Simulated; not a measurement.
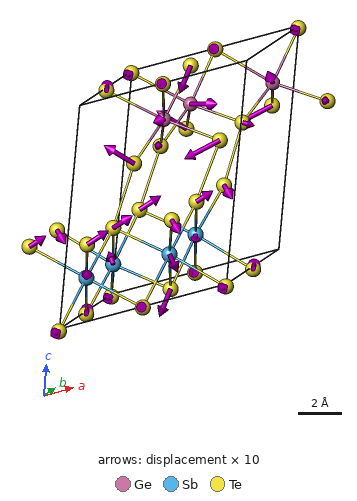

This is a relaxation of crystalline Ge3Sb4Te12 (a generated structure, set up in P1) (coarse preliminary run). The starting structure is drawn; purple arrows show the displacements (the part carried along by the change of the cell is left out), magnified 10 times.

The picture is a ball-and-stick view of the cell of the calculation, seen slightly off an axis.

Case: 1 of 4 Ge atoms taken out at random, relaxed further on a centred mesh.

Theory: DFT PBE, scalar-relativistic, plane waves, PAW. (plane-wave cutoff 420 eV; k-point mesh 3 × 3 × 2; occupations gaussian; smearing width 0.1 eV; no spin polarisation; cell and atoms relaxed; force threshold 0.04 eV/Å; at most 25 steps)

Question: Describe the change and its energy.

Answer: After 5 accepted moves (6 points after the start) the energy has fallen by 13.6 meV per atom. Largest force component: 0.12 eV/Å at the start, 0.034 eV/Å at the end. Pressure: 0.00 GPa at the start and 0.01 GPa at the end. At 1 point the geometry stayed and the basis and grid were re-selected for the new cell (energy shift of less than 0.05 meV per atom at most each time). The atom that moves furthest relative to the cell is a Te atom (0.19 Å along [−3 0 −1]). By element the largest moves are Te 0.19 Å, Ge 0.17 Å, Sb 0.10 Å. The volume changes by +0.8 %, with a 8.288 → 8.650 Å (+4.4 %), b 8.407 → 8.606 Å (+2.4 %), c 10.650 → 10.202 Å (−4.2 %), α 72.3° → 71.0°, γ 61.0° → 59.8°. Some distances before and after: Te–Te 3.201 → 2.913 Å, Ge–Te 3.160 → 3.386 Å, Te–Te 3.243 → 3.067 Å, Ge–Te 3.454 → 3.318 Å. Among the angles between lasting bonds that change: Te–Sb–Te 80.0° → 87.8°, Ge–Te–Sb 106.5° → 98.9°, Te–Ge–Te 92.3° → 99.4°. The space group stays P1 (No. 1). The run took 3.9 min on 4 threads of AMD EPYC 7R43 64-Core Processor (Zen 3) (shared host), peak memory 2.7 GiB.
